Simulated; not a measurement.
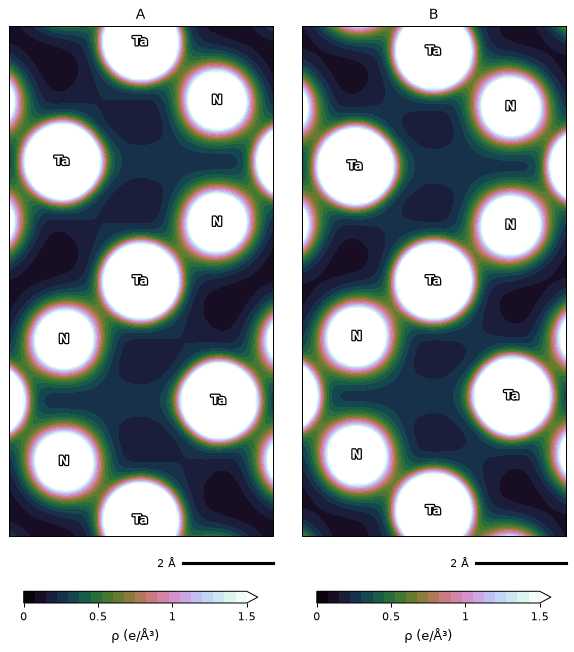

Ta5N6. The valence charge density (pseudo) of two cells that differ in size and shape, on the (100) plane of each (indices in the axes of the calculation cell), at one length scale and on one colour scale; one has 10.8 and the other 11.2 Å³ an atom.

These are results of DFT, PBE, plane-wave PAW, default files, scalar-relativistic, not measurements.

The larger cell:

```yaml
crystal:
  lattice:
    - [5.17600, 0.00000, 0.00000]
    - [-2.58800, 4.48255, 0.00000]
    - [0.00000, 0.00000, 10.66359]
  atoms:
    - { symbol: Ta, position: [0.33333, 0.66667, 0.00000] }
    - { symbol: Ta, position: [0.66667, 0.33333, 0.50000] }
    - { symbol: Ta, position: [0.66667, 0.33333, 0.00000] }
    - { symbol: Ta, position: [0.33333, 0.66667, 0.50000] }
    - { symbol: Ta, position: [0.32481, 0.00000, 0.25000] }
    - { symbol: Ta, position: [0.32481, 0.32481, 0.75000] }
    - { symbol: Ta, position: [0.00000, 0.32481, 0.25000] }
    - { symbol: Ta, position: [0.67519, 0.00000, 0.75000] }
    - { symbol: Ta, position: [0.67519, 0.67519, 0.25000] }
    - { symbol: Ta, position: [0.00000, 0.67519, 0.75000] }
    - { symbol: N, position: [0.34061, 0.00000, 0.62256] }
    - { symbol: N, position: [0.34061, 0.34061, 0.12256] }
    - { symbol: N, position: [0.00000, 0.34061, 0.62256] }
    - { symbol: N, position: [0.65939, 0.00000, 0.12256] }
    - { symbol: N, position: [0.65939, 0.65939, 0.62256] }
    - { symbol: N, position: [0.00000, 0.65939, 0.12256] }
    - { symbol: N, position: [0.00000, 0.65939, 0.37744] }
    - { symbol: N, position: [0.65939, 0.65939, 0.87744] }
    - { symbol: N, position: [0.65939, 0.00000, 0.37744] }
    - { symbol: N, position: [0.00000, 0.34061, 0.87744] }
    - { symbol: N, position: [0.34061, 0.34061, 0.37744] }
    - { symbol: N, position: [0.34061, 0.00000, 0.87744] }
```

The smaller cell: a = 5.176 Å, b = 5.176 Å, c = 10.249 Å, α = 90.00°, β = 90.00°, γ = 120.00°.

Which is the denser cell? Describe the effect of the change.

Answer. Panel B is the smaller cell, by 4 % in volume. From the larger cell to the smaller, the shortest Ta–N contact goes from 2.15 to 2.12 Å, and the density at its midpoint from 0.63 to 0.67 e/Å³; the pressure goes from −1.7 to 10 GPa.

Time and hardware: of two timed runs behind this (inputs of 22 atoms), the shorter took 14 s of wall time and the longer 19 s, on 4 threads of AMD EPYC 9R45 (Zen 5). Launch command: `dft run input.yaml --threads 4 --pin off --max-ram 8192MiB --backend cpu --events-out ev --progress --plain --runs-dir out`. The hosts were shared, and the program was a development build.
